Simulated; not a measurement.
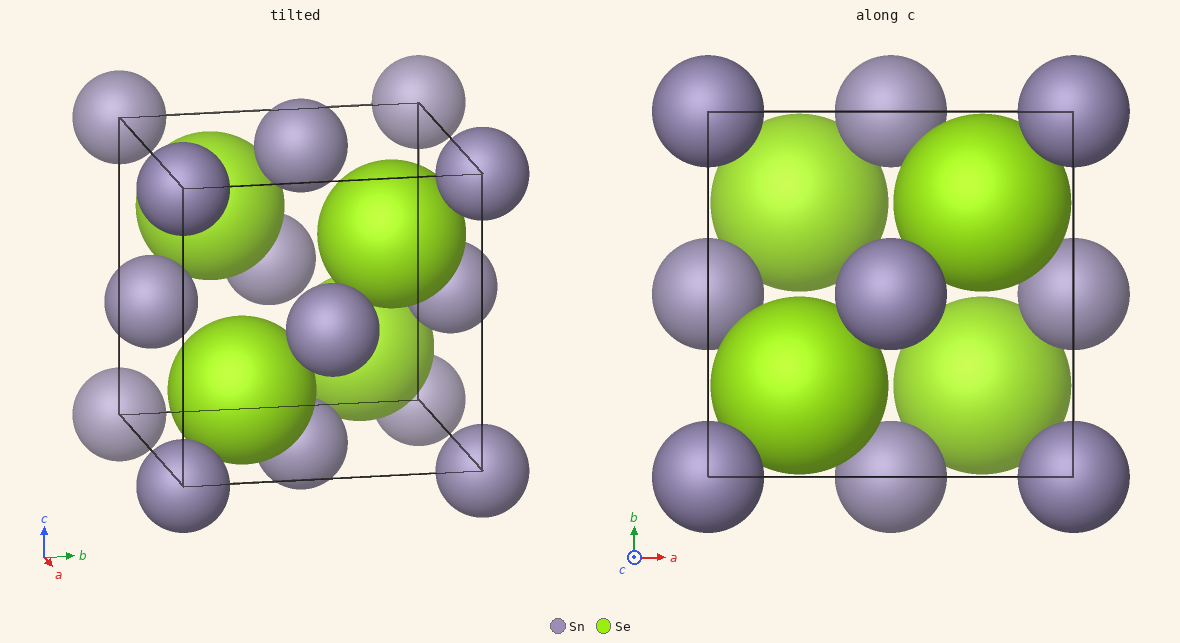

The crystal in a space-filling representation, seen slightly off an axis and along the c axis. One conventional unit cell is outlined, and atoms on its boundary appear in each equivalent place.

SnSe, zinc blende (sphalerite type), space group F-43m (No. 216), a = 6.783 Å, b = 6.783 Å, c = 6.783 Å, α = 90.00°, β = 90.00°, γ = 90.00°. The structure was taken from a structure type filled with these elements by a generator (whether the compound takes this form wasn't checked). The cell was then strained or its atoms displaced on purpose. A calculation with the program used it as input.

This one geometry was computed with an electronic-structure code (DFT, plane waves, PAW) at three levels of theory: r2SCAN, PBE and HSE06. It was relaxed with r2SCAN and then strained.

Q: How does the band gap change with the level of theory?

A: PBE: a gap of 0.06 eV, indirect; r2SCAN: a gap of 0.13 eV, indirect; HSE06: a gap of 0.40 eV, indirect.

Q: Collect the results in a table.

A:
| level | cutoff (eV) | k-mesh of the run's cell | gap (eV) | pressure (GPa) |
| --- | --- | --- | --- | --- |
| r2SCAN | 500 | 6×6×6 | 0.13 | -0.8 |
| PBE | 420 | 6×6×6 | 0.06 | 0.0 |
| HSE06 | 420 | 4×4×4 | 0.40 | -0.7 |

Gaps are taken on the k-mesh, the band path or extra points of each run.

Wall time of the runs with 2 atoms in the input: PBE single point, 1.6 s; r2SCAN single point, 3.2 s; HSE06 single point, 30 s. They ran on 4 threads (processor not recorded). Launch command: `dft run input.yaml --threads 4 --pin off --max-ram 3686MiB --backend cpu --events-out ev --progress --plain --runs-dir out`. Each time covers all that its run computed. The program was a development build.
